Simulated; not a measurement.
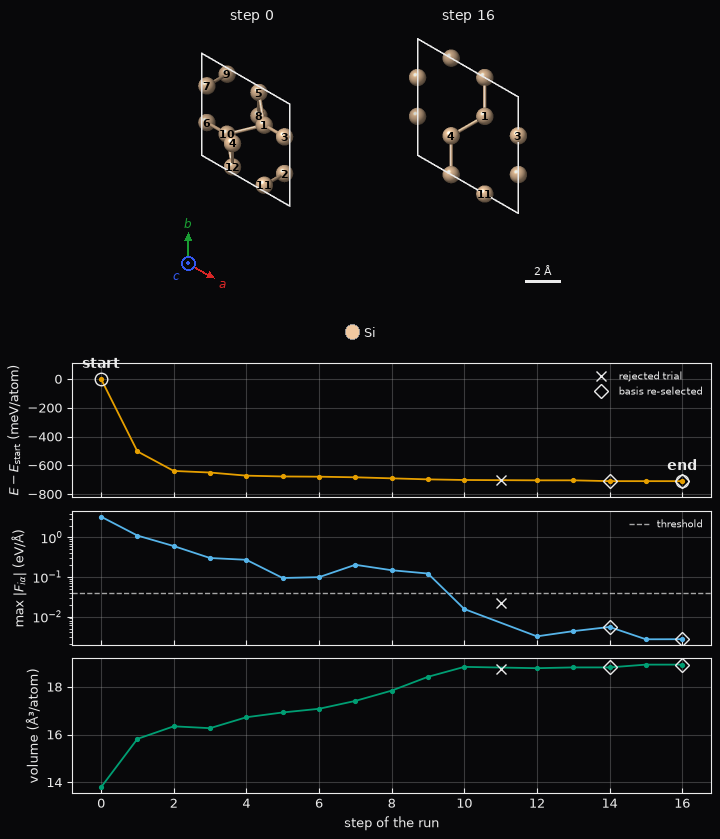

First and last geometry of a relaxation of a crystal of Si (a generated structure, set up in P-31c) (coarse preliminary run), with the history of the run. The picture is a ball-and-stick view of the cell of the calculation, seen along the c axis.

The calculation used DFT PBE, scalar-relativistic, plane waves, PAW.

The input:
```yaml
crystal:
  lattice:
    - [5.94325193, 0.0, 0.0]
    - [-2.97162596, 5.14700715, 0.0]
    - [0.0, 0.0, 5.41127081]
  atoms:
    - { symbol: Si, position: [0.71008005, 0.64958003, 0.572586] }
    - { symbol: Si, position: [0.93949997, 0.28991995, 0.572586] }
    - { symbol: Si, position: [0.93949997, 0.64958003, 0.927414] }
    - { symbol: Si, position: [0.35041997, 0.28991995, 0.927414] }
    - { symbol: Si, position: [0.64958003, 0.93949997, 0.427414] }
    - { symbol: Si, position: [0.06050003, 0.35041997, 0.072586] }
    - { symbol: Si, position: [0.06050003, 0.71008005, 0.427414] }
    - { symbol: Si, position: [0.64958003, 0.71008005, 0.072586] }
    - { symbol: Si, position: [0.28991995, 0.93949997, 0.072586] }
    - { symbol: Si, position: [0.28991995, 0.35041997, 0.427414] }
    - { symbol: Si, position: [0.71008005, 0.06050003, 0.927414] }
    - { symbol: Si, position: [0.35041997, 0.06050003, 0.572586] }
basis:
  ecutwfc: 420
kpoints:
  mp_grid: { grid: [3, 3, 4] }
hamiltonian:
  xc: pbe
scf:
  occupations: { method: gaussian, width: 0.1 }
  lower_state_search: "off"
output:
  forces: true
  stress: true
  eigenvalues: true
relax:
  adjacent_minimum: "off"
  f_tol: 0.04
  max_steps: 70
  cell: { stress_tol: 0.4 }
```

Command:
```bash
dft run input.yaml --threads 1 --pin off --max-ram 2560MiB --backend cpu --events-out ev --progress --plain --runs-dir out
```

Question: Read the history and describe the run.

Answer: It converged. Over 13 accepted moves (16 points after the start) the energy falls by 710 meV per atom. The largest force component goes from 3.4 to 0.0027 eV/Å. Pressure: 44.80 GPa at the start and −0.12 GPa at the end. The line search rejected the trial step at point 11 of the run, counted from 0. At 2 points the geometry stayed and the basis and grid were re-selected for the new cell (energy shift of 5.6 meV per atom at most each time). The largest moves relative to the cell, 0.38 Å, are those of 12 atoms (Si1, Si2, Si3, Si4 and others). Si7 goes along [−3 −2 1]. Cell: a = b 5.943 → 6.786 Å (+14.2 %), c 5.411 → 5.696 Å (+5.3 %). Volume +37.2 %. Among the contacts that change: Si1–Si12 3.057 → 3.918 Å, Si1–Si3 2.355 → 3.163 Å, Si10–Si12 2.082 → 2.350 Å, Si1–Si10 2.361 → 2.350 Å. Near contacts open: Si1–Si3 (2.35 → 3.16 Å), Si2–Si11 (2.35 → 3.16 Å), Si4–Si12 (2.35 → 3.16 Å), Si5–Si8 (2.35 → 3.16 Å). Among the angles between lasting bonds that change: Si3–Si6–Si11 86.7° → 112.9°, Si3–Si6–Si4 126.5° → 112.9°, Si4–Si6–Si11 106.6° → 112.9°. The space group (tolerance 0.01 Å) goes from P-31c (No. 163) to P-3m1 (No. 164).

The PBE cell relaxation behind this (12 atoms in its input) took 3.5 min on one thread of Intel Xeon at 2.5 GHz (Skylake/Cascade Lake), with a peak memory of 0.47 GiB. The host was shared with other jobs. The program was a development build.
